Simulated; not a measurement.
C (P6/mmm, No. 191): the input geometry of a calculation; the starting structure was generated, so it need not be a known form of this composition.

```xyz
3
Lattice="5.6952 0.0000 0.0000 -2.8476 4.9322 0.0000 0.0000 0.0000 1.2767" Properties=species:S:1:pos:R:3 pbc="T T T"
C     0.0000    0.0000    0.0000
C     0.0000    3.2881    0.6383
C     2.8476    1.6441    0.6383
```

What will an integrated-DPC-like image along [101] show? Simulated as the projected potential of neutral atoms (B = 0.3 Å²) blurred by a 0.64 Å probe, the thin-sample limit of integrated differential phase contrast. The display is stretched by a gamma of 0.8; percentages refer to the linear signal. Shot noise was added.

The columns repeat on a centred rectangular net of 1.25 × 9.86 Å (plane group c2mm). All columns are alike (C). The shortest distance between visible columns is 1.25 Å in projection. Along the beam the structure repeats every 5.84 Å (by the cell; the image doesn't show it).

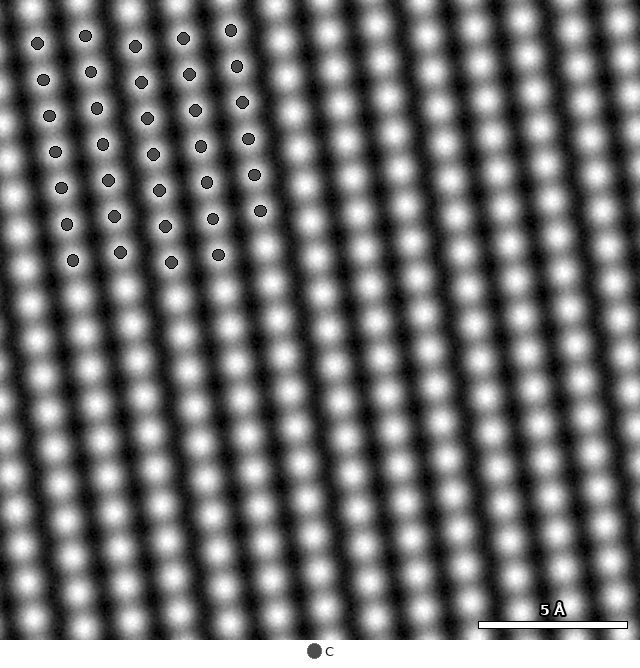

The simulated image, with the columns of the model marked in one corner.

Time and hardware: the calculation behind this (3 atoms in its input) took 2.5 s on 2 threads of Arm Neoverse V1. The host was shared with other jobs. The program was a development build.
